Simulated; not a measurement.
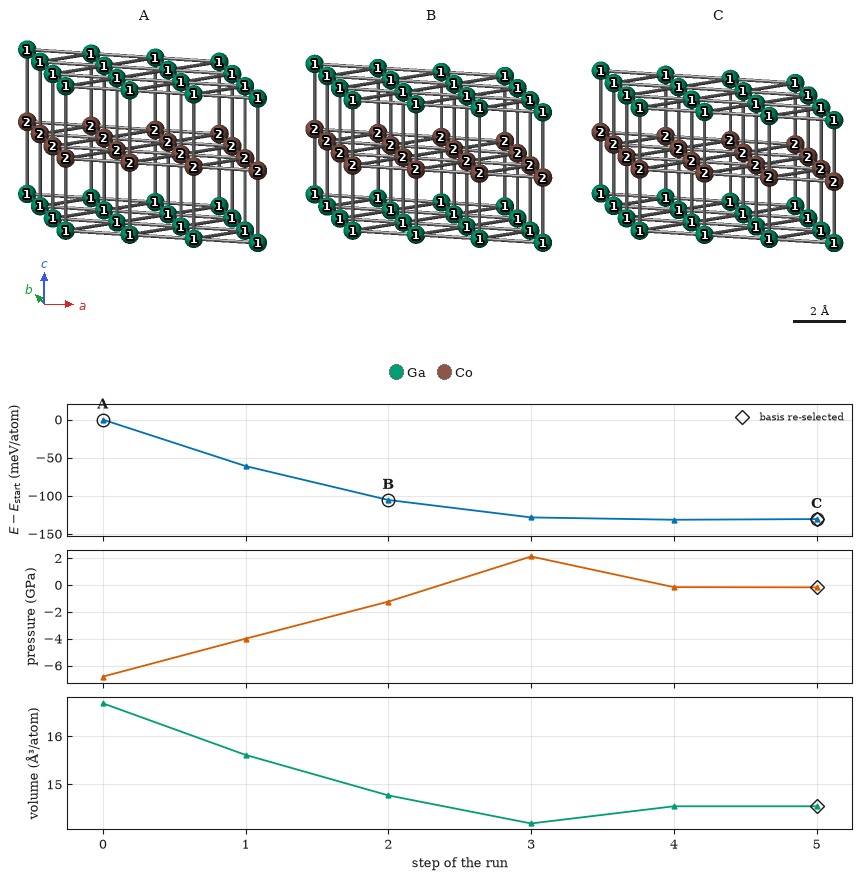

Frames of a relaxation of a crystal of GaCo (a generated structure, set up in P6/mmm) (coarse preliminary run), marked on the history of the run. The picture is a ball-and-stick view of the cell of the calculation, repeated 3 × 3 × 1 with one cell outlined, seen slightly off an axis.

All numbers below come from DFT PBE, scalar-relativistic, plane waves, PAW.

Input
```yaml
crystal:
  lattice:
    - [2.61000853, 0.0, 0.0]
    - [-1.30500426, 2.26033369, 0.0]
    - [0.0, 0.0, 5.65770282]
  atoms:
    - { symbol: Ga, position: [0.0, 0.0, 0.0] }
    - { symbol: Co, position: [0.0, 0.0, 0.5], spin: 3.0 }
basis:
  ecutwfc: 420
kpoints:
  mp_grid: { grid: [6, 6, 4] }
hamiltonian:
  xc: pbe
scf:
  occupations: { method: gaussian, width: 0.1 }
  lower_state_search: "off"
output:
  forces: true
  stress: true
  eigenvalues: true
  populations: true
magnetization:
  spin_polarized: true
relax:
  adjacent_minimum: "off"
  f_tol: 0.04
  max_steps: 70
  cell: { stress_tol: 0.4 }
```

Command:
```bash
dft run input.yaml --threads 1 --pin off --max-ram 2560MiB --backend cpu --events-out ev --progress --plain --runs-dir out
```

### Describe the path.

The atoms keep their places relative to the cell (all moves are under 0.005 Å). The volume changes by −12.8 %, with a = b 2.610 → 2.642 Å (+1.2 %), c 5.658 → 4.812 Å (−15.0 %). Some distances before and after: Ga1–Co2 2.829 → 2.406 Å, Co2–Co2 2.610 → 2.642 Å, Ga1–Ga1 2.610 → 2.642 Å. The space group stays P6/mmm (No. 191). Over 4 accepted moves (5 points after the start) the energy falls by 131 meV per atom. All forces vanish by symmetry, so only the cell relaxes. The pressure goes from −6.82 to −0.17 GPa. The SCF was repeated once at an unchanged geometry on a basis and grid sized afresh for the cell, which shifted the energy by 0.9 meV per atom at most. Energy changes below include the shifts from bases selected anew. From step 0 to 2: volume −11.5 %, energy −105 meV per atom. From step 2 to 5: volume −1.5 %, energy −25.1 meV per atom.

Limits of the set-up: the k-point mesh may be coarse for a cell with partly filled bands.

Timing: the PBE cell relaxation behind this (2 atoms in its input) needed 14 s on one thread of Arm Neoverse V2, with a peak memory of 0.3 GiB. The host was shared, so the time is rough. The program was a development build.
